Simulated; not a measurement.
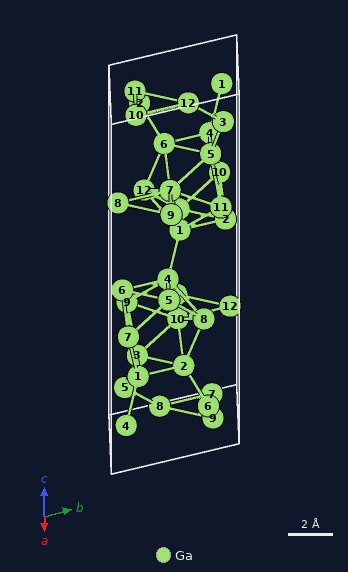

This is the input geometry for a relaxation of crystalline Ga (built on the alpha-boron_166 type) (coarse preliminary run). A ball-and-stick model of the conventional cell (3 times the calculation's cell), seen from a free direction. Lengths and directions refer to the drawn axes.

Case: alpha-boron type (R-3m, No. 166).

Level of theory: DFT r2SCAN, scalar-relativistic, plane waves, PAW.

Input
```yaml
crystal:
  lattice:
    - [3.4609644385, 1.9981887503, 5.9023362359]
    - [-3.4609644385, 1.9981887503, 5.9023362359]
    - [0.0, -3.9963775004, 5.9023362359]
  atoms:
    - { symbol: Ga, position: [0.01019, 0.65361, 0.01019] }
    - { symbol: Ga, position: [0.01019, 0.01019, 0.65361] }
    - { symbol: Ga, position: [0.65361, 0.01019, 0.01019] }
    - { symbol: Ga, position: [0.98981, 0.34639, 0.98981] }
    - { symbol: Ga, position: [0.34639, 0.98981, 0.98981] }
    - { symbol: Ga, position: [0.98981, 0.98981, 0.34639] }
    - { symbol: Ga, position: [0.22118, 0.6306, 0.22118] }
    - { symbol: Ga, position: [0.22118, 0.22118, 0.6306] }
    - { symbol: Ga, position: [0.6306, 0.22118, 0.22118] }
    - { symbol: Ga, position: [0.77882, 0.3694, 0.77882] }
    - { symbol: Ga, position: [0.3694, 0.77882, 0.77882] }
    - { symbol: Ga, position: [0.77882, 0.77882, 0.3694] }
basis:
  ecutwfc: 500
kpoints:
  mp_grid: { grid: [3, 3, 3] }
hamiltonian:
  xc: r2scan
scf:
  occupations: { method: gaussian, width: 0.1 }
  lower_state_search: "off"
output:
  forces: true
  stress: true
  eigenvalues: true
relax:
  adjacent_minimum: "off"
  f_tol: 0.04
  max_steps: 70
  cell: { stress_tol: 0.4 }
```

Q: Predict the outcome.

A: The largest moves relative to the cell, 0.11 Å, are those of Ga7, Ga8, Ga9, Ga10, Ga11 and Ga12. Ga10 goes along [−3 3 −1]. Cell: a = b 6.922 → 7.000 Å (+1.1 %), c 17.707 → 18.298 Å (+3.3 %). Volume +5.7 %. Near-neighbour distances that change, for instance: Ga7–Ga11 2.512 → 2.677 Å, Ga1–Ga2 2.468 → 2.617 Å, Ga10–Ga11 2.834 → 2.687 Å, Ga1–Ga7 2.534 → 2.639 Å. Bond angles that change, for instance: Ga4–Ga1–Ga7 129.2° → 133.2°, Ga11–Ga1–Ga12 107.0° → 110.6°, Ga2–Ga1–Ga4 115.0° → 111.5°. The space group stays R-3m (No. 166). The energy falls by 74.3 meV per atom in 3 accepted moves (5 points after the start). The largest force component goes from 1.5 to 0.0041 eV/Å. The pressure goes from 6.59 to 0.00 GPa. The line search rejected the trial step at point 3 of the run, counted from 0. The SCF was repeated once at an unchanged geometry on a basis and grid sized afresh for the cell, which shifted the energy by 0.6 meV per atom at most.

Final geometry:

```xyz
12
Lattice="3.4998 2.0206 6.0993 -3.4998 2.0206 6.0993 0.0000 -4.0413 6.0993" Properties=species:S:1:pos:R:3 pbc="T T T"
Ga   -2.1914    1.2652    4.1398
Ga    0.0000   -2.5304    4.1398
Ga    2.1914    1.2652    4.1398
Ga    2.1914   -1.2652   14.1581
Ga   -2.1914   -1.2652   14.1581
Ga    0.0000    2.5304   14.1581
Ga   -1.3437    0.7758    6.5905
Ga    0.0000   -1.5515    6.5905
Ga    1.3437    0.7758    6.5905
Ga    1.3437   -0.7758   11.7073
Ga   -1.3437   -0.7758   11.7073
Ga    0.0000    1.5515   11.7073
```

The end point in the same view:

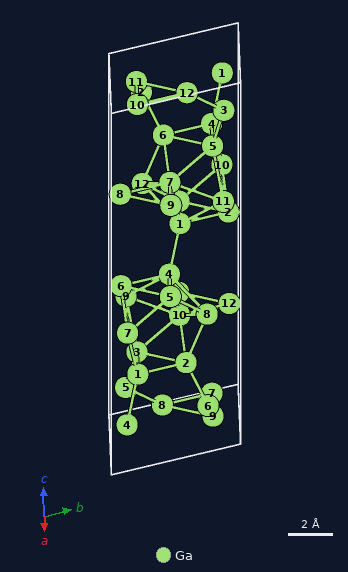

Cost: the r2SCAN cell relaxation behind this (12 atoms in its input) took 38 s of wall time on 4 threads (processor not recorded). The program was a development build.
